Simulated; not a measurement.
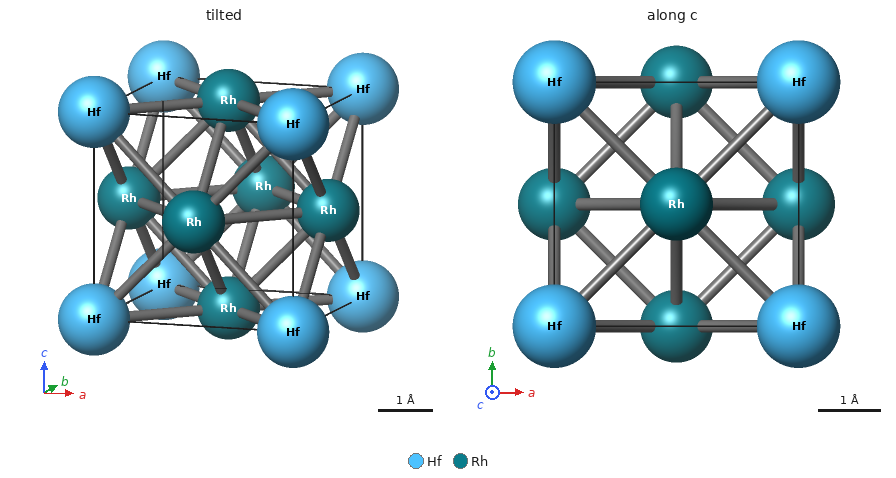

A ball-and-stick rendering, viewed slightly off an axis and along the c axis. Thin lines show the conventional unit cell, with boundary atoms drawn in all their periodic places.

HfRh₃, Cu₃Au (L1₂) type, space group Pm-3m (No. 221), a = 3.946 Å, b = 3.946 Å, c = 3.946 Å, α = 90.00°, β = 90.00°, γ = 90.00°. The cell started as a structure type known for this compound. Earlier steps of the study, as a rule a relaxation of our own, may have changed the cell and positions, so they can lie some per cent off the listed ones. An electronic-structure calculation with the program was run on it.

This one geometry was computed with an electronic-structure code (DFT, plane waves, PAW) at five levels of theory: r2SCAN, PBE, LDA, PBE with spin-orbit coupling and PBEsol.

**Which level gives the highest pressure at this volume, and what does that say about its equilibrium volume?**

Highest: PBE (0.0 GPa) and PBE with spin-orbit coupling (-0.1 GPa), which points to the largest equilibrium volume. Lowest, with the smallest volume: LDA (-14.4 GPa). Levels within 0.5 GPa of each other can't be told apart.

**How does the band gap change with the level of theory?**

All levels give a metal.

**Collect the results in a table.**

| level | cutoff (eV) | k-mesh of the run's cell | gap (eV) | pressure (GPa) |
| --- | --- | --- | --- | --- |
| r2SCAN | 500 | 10×10×10 | metal | -5.2 |
| PBE | 420 | 10×10×10 | metal | 0.0 |
| LDA | 420 | 10×10×10 | metal | -14.4 |
| PBE with spin-orbit coupling | 420 | 10×10×10 | metal | -0.1 |
| PBEsol | 420 | 10×10×10 | metal | -8.8 |

Gaps are taken on the k-mesh, the band path or extra points of each run.

Wall times with 4 atoms in the input: PBE single point, 3.5 s; PBEsol single point, 4.4 s; LDA single point, 4.4 s; r2SCAN single point, 11 s; PBE single point with spin-orbit coupling, 49 s. They ran on 2 threads of Arm Neoverse V2. Launch command: `dft run input.yaml --threads 2 --pin off --max-ram 2662MiB --backend cpu --events-out ev --progress --plain --runs-dir out`. The times give a sense of scale, and aren't a controlled comparison. The hosts were shared, so the times are rough. The program was a development build.
